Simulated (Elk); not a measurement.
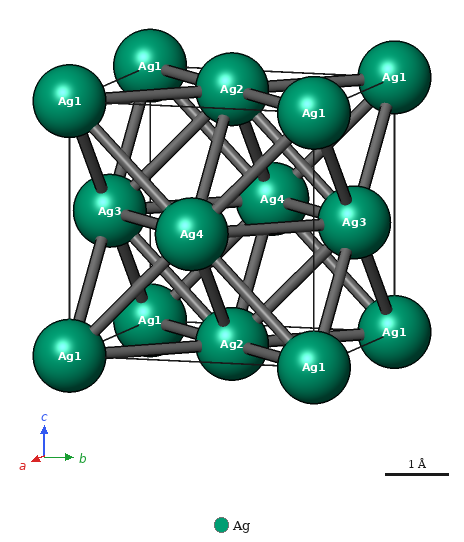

**Figure 1.** The input geometry (ball-and-stick view of the cell of the calculation, seen slightly off an axis; atoms are numbered from 1 in the order of the input). Near neighbours in the crystal (not all of them lie inside the picture): Ag has 12 Ag at 2.93 Å.

# Ag: density-of-states calculation

- system: Ag (4 atoms in the cell)
- method: DFT, PBE, all-electron APW+lo, core hole, Dirac cores, scalar-relativistic bands, no spin polarisation (Elk 11.2.3 (patched build))

The structure was built on a prototype by a generator; it need not be a known phase. It belongs to a series of runs on one base structure; here: hole of 0.5 electron in 3p3/2 of atom 1 (Ag).

### Standard output
```
┌─────────────────────────────────┐
│ Elk code version 11.2.3 started │
└─────────────────────────────────┘

Info(readinput): the functional depends on the density's gradient
 twice the muffin-tin radial points are taken where nrmtscf is not given

┌──────────────────┐
│ Current task : 0 │
└──────────────────┘

┌───────────────────┐
│ Current task : 10 │
└───────────────────┘

Info(writedos):
 Total density of states written to TDOS.OUT

 Partial density of states written to PDOS_Sss_Aaaaa.OUT
 for all species and atoms

 Spin-quantisation axis :    0.000000000       0.000000000       1.000000000

 Eigenvalues of a random matrix symmetrised with the site
 symmetries in the Yₗₘ basis written to ELMIREP.OUT for all
 species and atoms. Degenerate eigenvalues correspond to
 irreducible representations of each site symmetry group

 Interstitial density of states written to IDOS.OUT

 Fermi energy is at zero in plots

 DOS units are states/Hartree/unit cell

┌──────────────────┐
│ Elk code stopped │
└──────────────────┘
```

### INFO.OUT (set-up, first and last loops)
```
┌─────────────────────────┐
│ Elk code version 11.2.3 │
└─────────────────────────┘

All units are atomic (Hartree, Bohr, etc.)

┌─────────────────────────────────────────────────┐
│ Ground-state run starting from atomic densities │
└─────────────────────────────────────────────────┘

Lattice vectors :
   7.836456719       0.000000000       0.000000000
   0.000000000       7.836456719       0.000000000
   0.000000000       0.000000000       7.836456719

Reciprocal lattice vectors :
  0.8017890652       0.000000000       0.000000000
   0.000000000      0.8017890652       0.000000000
   0.000000000       0.000000000      0.8017890652

Unit cell volume      :    481.2372295
Brillouin zone volume :   0.5154426928

Muffin-tin inner radius fraction :   0.1000000000E-01

Nuclei treated as point charges

Species : 1 (Ag_h1)
 parameters loaded from : Ag_h1.in
 name : silver
 nuclear charge    :   -47.00000000
 electronic charge :    47.00000000
 atomic mass :    196631.6998
 muffin-tin radius :    2.630000000
 number of radial points in muffin-tin :    897
 inner part over the whole radius :   0.9871603681E-02
 number on inner part of muffin-tin    :    645
 approximate nuclear radius :   0.8648227117E-04
 number of mesh points to nuclear radius :    334
 atomic positions (lattice), magnetic fields (Cartesian) :
  1 :   0.00000000  0.00000000  0.00000000    0.00000000  0.00000000  0.00000000

Species : 2 (Ag)
 parameters loaded from : Ag.in
 name : silver
 nuclear charge    :   -47.00000000
 electronic charge :    47.00000000
 atomic mass :    196631.6998
 muffin-tin radius :    2.630000000
 number of radial points in muffin-tin :    897
 inner part over the whole radius :   0.9871603681E-02
 number on inner part of muffin-tin    :    645
 approximate nuclear radius :   0.8648227117E-04
 number of mesh points to nuclear radius :    334
 atomic positions (lattice), magnetic fields (Cartesian) :
  1 :   0.50000000  0.50000000  0.00000000    0.00000000  0.00000000  0.00000000
  2 :   0.50000000  0.00000000  0.50000000    0.00000000  0.00000000  0.00000000
  3 :   0.00000000  0.50000000  0.50000000    0.00000000  0.00000000  0.00000000

Total number of atoms per unit cell :    4
Total muffin-tin volume :    304.8006200
 ratio of muffin-tin to unit cell volume :   0.6333687449

Spin treatment :
 spin-unpolarised

Number of Bravais lattice symmetries :   48
Number of crystal symmetries         :   48
Crystal has inversion symmetry
Real symmetric eigensolver will be used

k-point grid :      6     6     6
k-point offset :    0.000000000       0.000000000       0.000000000
k-point set is reduced with full crystal symmetry group
Total number of k-points :       20

Muffin-tin radius times maximum |G+k| :    7.000000000
 using average radius
Maximum |G+k| for APW functions       :    2.661596958
Maximum (1/2)|G+k|²                   :    3.542049184
Maximum |G| for potential and density :    12.00000000
Constant for pseudocharge density :    8
 order of it for each species :   15  15
 order of it for pair densities of each species (exact exchange by exxq0 0: 15) :   10  10
Radial integration step length :    4

G-vector grid sizes :     30    30    30
Number of G-vectors :    13949

Maximum angular momentum used for
 APW functions            :    8
 outer part of muffin-tin :    6
 inner part of muffin-tin :    3

Total nuclear charge    :   -188.0000000
Total core charge       :    111.5000000
Total valence charge    :    76.50000000
Total excess charge     :    0.000000000
Total electronic charge :    188.0000000

Effective Wigner radius, rₛ :   0.8486023949

Number of empty states         :     40
Total number of valence states :     79
Total number of core states    :    112

Third-order local-orbitals added for an l without core states : T
Total number of local-orbitals :     72

Exchange-correlation functional :     20     0     0
 Perdew-Burke-Ernzerhof, Phys. Rev. Lett. 77, 3865 (1996)
 gradient requirement :    1
 generalised gradient approximation (GGA)

Smearing type :    3
 Fermi-Dirac
Smearing width :   0.3000000000E-02
Effective electronic temperature (K) :    947.3250744

Mixing type :    3
 Broyden mixing, J. Phys. A: Math. Gen. 17, L317 (1984)

Kohn-Sham potential initialised from atomic data

┌──────────────────────────────┐
│ Self-consistent loop started │
└──────────────────────────────┘

┌─────────────────┐
│ Loop number : 1 │
└─────────────────┘

Energies :
 Fermi                       :     0.10870678134634
 sum of occupied eigenvalues :     -12759.636988889
 electron kinetic            :      22229.545952225
 core electron kinetic       :      21447.704523751
 Coulomb                     :     -42892.920139013
 Coulomb potential           :     -34221.513865974
 nuclear-nuclear             :     -2584.8315601394
 electron-nuclear            :     -46477.435699351
 Hartree                     :      6169.3471204773
 Madelung                    :     -25782.163206026
 xc potential                :     -767.66907513965
 exchange                    :     -586.13429915576
 correlation                 :     -10.075057942834
 electron entropic           :    -0.89967226070798E-03
 total energy                :     -21259.584443558

Charges :
 core                        :    111.5000000
 valence                     :    76.50000000
 interstitial                :    4.432557322
 muffin-tins (core leakage)
  species : 1 (Ag_h1)
   atom 1                    :    45.87166666     ( -0.1136702750E-05)
  species : 2 (Ag)
   atom 1                    :    45.89859200     ( -0.1157077563E-05)
   atom 2                    :    45.89859200     ( -0.1157077563E-05)
   atom 3                    :    45.89859200     ( -0.1157077563E-05)
 total in muffin-tins        :    183.5674427
 total calculated charge     :    187.9989479
 total charge                :    188.0000000
 error                       :   0.1052142142E-02

┌─────────────────┐
│ Loop number : 2 │
└─────────────────┘

Energies :
 Fermi                       :     0.10950233051080
 sum of occupied eigenvalues :     -12759.720817532
 electron kinetic            :      22229.763952691
 core electron kinetic       :      21447.611407567
 Coulomb                     :     -42893.339191966
 Coulomb potential           :     -34221.199677252
 nuclear-nuclear             :     -2584.8315601394
 electron-nuclear            :     -46478.593864345
 Hartree                     :      6170.0862325186
 Madelung                    :     -25782.739353340
 xc potential                :     -768.28509297073
 exchange                    :     -586.16404897801
 correlation                 :     -10.075186383730
 electron entropic           :    -0.89213328972432E-03
 total energy                :     -21259.815366770

Charges :
 core                        :    111.5000000
 valence                     :    76.50000000
 interstitial                :    4.421930745
 muffin-tins (core leakage)
  species : 1 (Ag_h1)
   atom 1                    :    45.87058417     ( -0.1136703926E-05)
  species : 2 (Ag)
   atom 1                    :    45.90249503     ( -0.1157078842E-05)
   atom 2                    :    45.90249503     ( -0.1157078842E-05)
   atom 3                    :    45.90249503     ( -0.1157078842E-05)
 total in muffin-tins        :    183.5780693
 total calculated charge     :    187.9989468
 total charge                :    188.0000000
 error                       :   0.1053196067E-02

RMS change in Kohn-Sham potential (target) :   0.1258177534     (  0.1000000000E-05)
Absolute change in total energy (target)   :   0.2309232116     (  0.1000000000E-04)

[... loops left out ...]

┌──────────────────┐
│ Loop number : 17 │
└──────────────────┘

Energies :
 Fermi                       :     0.22647016171397
 sum of occupied eigenvalues :     -12744.507464049
 electron kinetic            :      22243.050669895
 core electron kinetic       :      21446.810201303
 Coulomb                     :     -42904.905643309
 Coulomb potential           :     -34208.452218755
 nuclear-nuclear             :     -2584.8315601394
 electron-nuclear            :     -46514.745739835
 Hartree                     :      6194.6716566646
 Madelung                    :     -25800.679533932
 xc potential                :     -779.10591518848
 exchange                    :     -587.14658113544
 correlation                 :     -10.079163323017
 electron entropic           :    -0.72638027566474E-03
 total energy                :     -21259.081444253

Charges :
 core                        :    111.5000000
 valence                     :    76.50000000
 interstitial                :    4.019081533
 muffin-tins (core leakage)
  species : 1 (Ag_h1)
   atom 1                    :    45.89059424     ( -0.1136720286E-05)
  species : 2 (Ag)
   atom 1                    :    46.03010808     ( -0.1157111409E-05)
   atom 2                    :    46.03010808     ( -0.1157111409E-05)
   atom 3                    :    46.03010808     ( -0.1157111409E-05)
 total in muffin-tins        :    183.9809185
 total calculated charge     :    187.9988455
 total charge                :    188.0000000
 error                       :   0.1154518875E-02

RMS change in Kohn-Sham potential (target) :   0.1614078176E-07 (  0.1000000000E-05)
Absolute change in total energy (target)   :   0.4410812835E-05 (  0.1000000000E-04)

Convergence targets achieved

┌──────────────────┐
│ Loop number : 18 │
└──────────────────┘

Energies :
 Fermi                       :     0.22647013042559
 sum of occupied eigenvalues :     -12744.507469049
 electron kinetic            :      22243.050665050
 core electron kinetic       :      21446.810198045
 Coulomb                     :     -42904.905642807
 Coulomb potential           :     -34208.452218700
 nuclear-nuclear             :     -2584.8315601394
 electron-nuclear            :     -46514.745739252
 Hartree                     :      6194.6716565844
 Madelung                    :     -25800.679533457
 xc potential                :     -779.10591539940
 exchange                    :     -587.14658112494
 correlation                 :     -10.079163320253
 electron entropic           :    -0.72638026064518E-03
 total energy                :     -21259.081448582

Charges :
 core                        :    111.5000000
 valence                     :    76.50000000
 interstitial                :    4.019081494
 muffin-tins (core leakage)
  species : 1 (Ag_h1)
   atom 1                    :    45.89059426     ( -0.1136720108E-05)
  species : 2 (Ag)
   atom 1                    :    46.03010808     ( -0.1157111573E-05)
   atom 2                    :    46.03010808     ( -0.1157111573E-05)
   atom 3                    :    46.03010808     ( -0.1157111573E-05)
 total in muffin-tins        :    183.9809185
 total calculated charge     :    187.9988455
 total charge                :    188.0000000
 error                       :   0.1154519162E-02

┌──────────────────────────────┐
│ Self-consistent loop stopped │
└──────────────────────────────┘

Wrote STATE.OUT
```

### File EVALCORE.OUT
```
Species :    1 (Ag_h1), atom :    1
 n =  1, l =  0, k =  1 :   -930.7689540
 n =  2, l =  0, k =  1 :   -137.2275371
 n =  2, l =  1, k =  1 :   -127.5630650
 n =  2, l =  1, k =  2 :   -121.1141312
 n =  3, l =  0, k =  1 :   -25.21281960
 n =  3, l =  1, k =  1 :   -21.36870988
 n =  3, l =  1, k =  2 :   -20.22162996
 n =  3, l =  2, k =  2 :   -13.42478506
 n =  3, l =  2, k =  3 :   -13.19296135

Species :    2 (Ag), atom :    1
 n =  1, l =  0, k =  1 :   -930.0242916
 n =  2, l =  0, k =  1 :   -136.6255285
 n =  2, l =  1, k =  1 :   -126.9397317
 n =  2, l =  1, k =  2 :   -120.4961867
 n =  3, l =  0, k =  1 :   -24.78256998
 n =  3, l =  1, k =  1 :   -20.93020077
 n =  3, l =  1, k =  2 :   -19.79290740
 n =  3, l =  2, k =  2 :   -12.97544398
 n =  3, l =  2, k =  3 :   -12.74639542

Species :    2 (Ag), atom :    2
 n =  1, l =  0, k =  1 :   -930.0242916
 n =  2, l =  0, k =  1 :   -136.6255285
 n =  2, l =  1, k =  1 :   -126.9397317
 n =  2, l =  1, k =  2 :   -120.4961867
 n =  3, l =  0, k =  1 :   -24.78256998
 n =  3, l =  1, k =  1 :   -20.93020077
 n =  3, l =  1, k =  2 :   -19.79290740
 n =  3, l =  2, k =  2 :   -12.97544398
 n =  3, l =  2, k =  3 :   -12.74639542

Species :    2 (Ag), atom :    3
 n =  1, l =  0, k =  1 :   -930.0242916
 n =  2, l =  0, k =  1 :   -136.6255285
 n =  2, l =  1, k =  1 :   -126.9397317
 n =  2, l =  1, k =  2 :   -120.4961867
 n =  3, l =  0, k =  1 :   -24.78256998
 n =  3, l =  1, k =  1 :   -20.93020077
 n =  3, l =  1, k =  2 :   -19.79290740
 n =  3, l =  2, k =  2 :   -12.97544398
 n =  3, l =  2, k =  3 :   -12.74639542
```

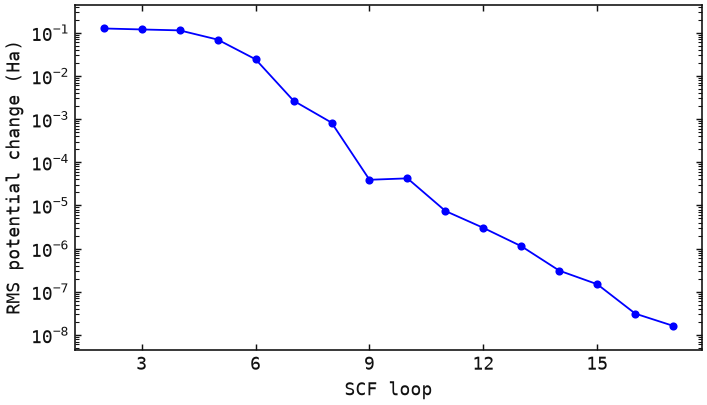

**Figure 2.** Convergence of the self-consistent field: RMS potential change against the SCF loop. The residual falls almost steadily, with no more than small rises.

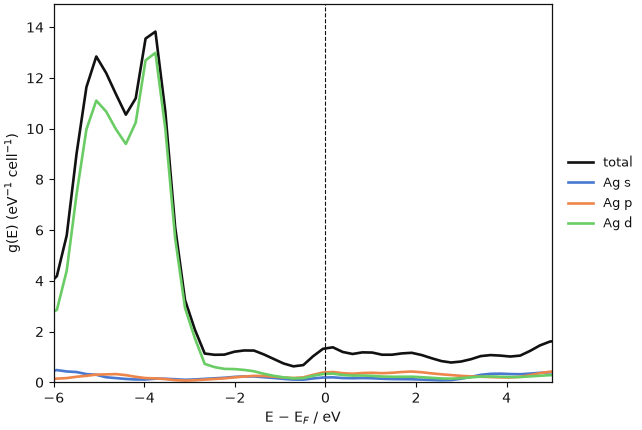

**Figure 3.** Density of states (resolved by atom and angular momentum inside the muffin-tin spheres), with energies from the Fermi level.

This output came from the following input.

### The input (elk.in)
```
tasks
  0
  10

xctype
  20

rgkmax
  7.0

gmaxvr
  12.0

lmaxapw
  8

lmaxo
  6

lmaxi
  3

nrmtscf
  1.5

nempty
  10

epspot
  1e-06

epsengy
  1e-05

maxscl
  120

lradstp
  4

swidth
  0.003

sppath
  './'

avec
  7.83645671850 0.00000000000 0.00000000000
  0.00000000000 7.83645671850 0.00000000000
  0.00000000000 0.00000000000 7.83645671850

atoms
  2
  'Ag_h1.in'
  1
  0.000000000000 0.000000000000 0.000000000000   0.000 0.000 0.000
  'Ag.in'
  3
  0.500000000000 0.500000000000 0.000000000000   0.000 0.000 0.000
  0.500000000000 0.000000000000 0.500000000000   0.000 0.000 0.000
  0.000000000000 0.500000000000 0.500000000000   0.000 0.000 0.000

ngridk
  6 6 6

wplot
  150 100 1
  -0.45 0.75
```

Launched with:
```bash
OMP_NUM_THREADS=1 elk
```

### Results in brief

- outcome: converged
- space group (tolerance 0.01 Å): Fm-3m (225)
- total energy: −21259.081449 hartree
- Fermi energy: 0.226470 hartree
- hardware: 1 thread of Arm Neoverse V1, 24 GiB of memory available, shared host
- wall time: 31 s
- peak memory: 0.07 GiB
